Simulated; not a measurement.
VO (space group Fm-3m, No. 225). Coordinates: the geometry relaxed with DFT, PBE, PAW with the program's default frozen-core files, scalar-relativistic; the starting structure was generated, so it need not be a known form of this composition.

```cif
data_structure
_symmetry_space_group_name_H-M 'Fm-3m'
_symmetry_Int_Tables_number 225
_cell_length_a 4.2455
_cell_length_b 4.2455
_cell_length_c 4.2455
_cell_angle_alpha 90.000
_cell_angle_beta 90.000
_cell_angle_gamma 90.000
_cell_volume 76.52
loop_
_atom_site_label
_atom_site_type_symbol
_atom_site_symmetry_multiplicity
_atom_site_Wyckoff_symbol
_atom_site_fract_x
_atom_site_fract_y
_atom_site_fract_z
_atom_site_occupancy
V1 V 4 a 0.00000 0.00000 0.00000 1
O1 O 4 b 0.50000 0.00000 0.00000 1
```

Bonds are taken as O–V below 2.4 Å. The graph is simplified in the usual way: terminal and isolated atoms are pruned, two-connected atoms become edges.

What net does this leave?

The result is a uninodal 6-connected, three-periodic net: V and O are 6-connected nodes. It is the pcu net, known from NaCl, ReO3 and the B-X framework of perovskite. It is a single net, without interpenetration.

| node | links | point symbol | coordination sequence |
| --- | --- | --- | --- |
| V and O | 6 | 4¹²·6³ | 6 18 38 66 102 146 |

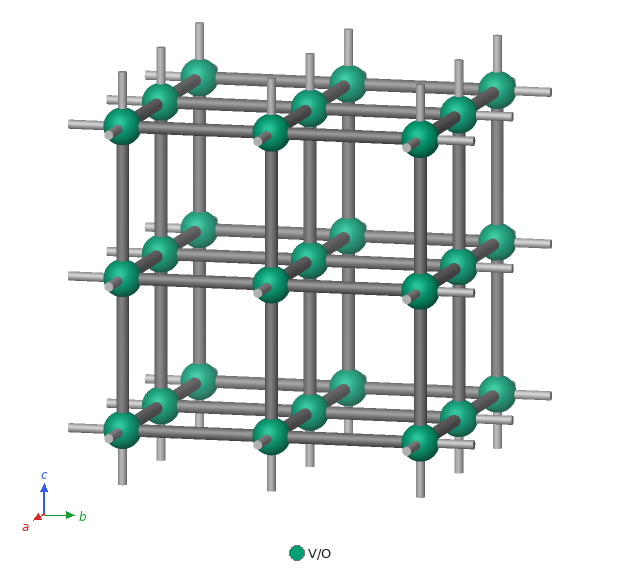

Nodes are coloured by topological kind. Edges to nodes outside the piece are drawn as stubs.

Run time: the run behind this (2 atoms in its input) took 16 s of wall time on one thread (processor not recorded). The command was `dft run input.yaml --threads 1 --pin off --max-ram 3072MiB --backend cpu --events-out ev --progress --plain --runs-dir out`. The program was a development build.
